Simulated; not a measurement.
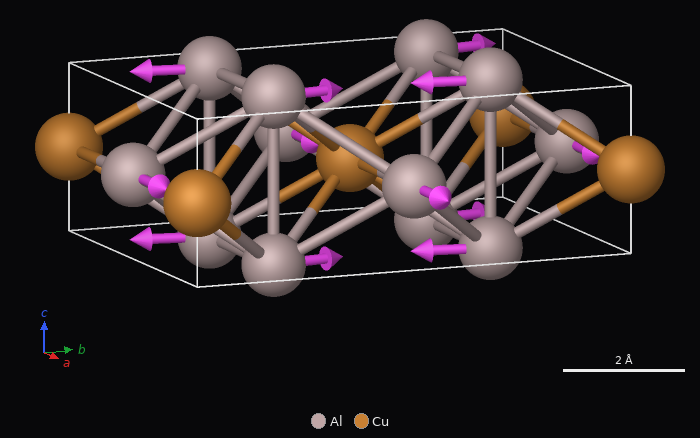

One vibrational mode of crystalline Al₃Cu (a generated structure) at the zone centre. The pink arrows are the displacements of the atoms (eigenvector over the root of the mass), of arbitrary overall length and sign. Style: ball-and-stick. Shown: the conventional cell (2 times the calculation's cell), slightly off an axis. Lengths and directions refer to the drawn axes.

The calculation used an electronic-structure code, DFT PBE, scalar-relativistic, plane waves, PAW. Settings: plane-wave cutoff 420 eV; k-point mesh 10 × 10 × 16; occupations fermi dirac; smearing width 0.15 eV; no spin polarisation.

The frequencies depend somewhat on the k-mesh and the smearing.

Give the symmetry, activity and frequency of this mode.

Answer. This is the B₃u mode at 98 cm⁻¹, the lowest optical level, infrared-active by symmetry. The kinetic energy is shared as Al 93 %, Cu 7 %. The crystal is a metal, so free carriers screen the infrared response.

Cost: the PBE phonon run behind this needed 6.4 min of wall time on one thread of Arm Neoverse V2, with a peak memory of 1.7 GiB. Launch command: `dft run input.yaml --threads 1 --pin off --max-ram 3072MiB --backend cpu --events-out ev --progress --plain --runs-dir out`. The host was shared, and the program was a development build.
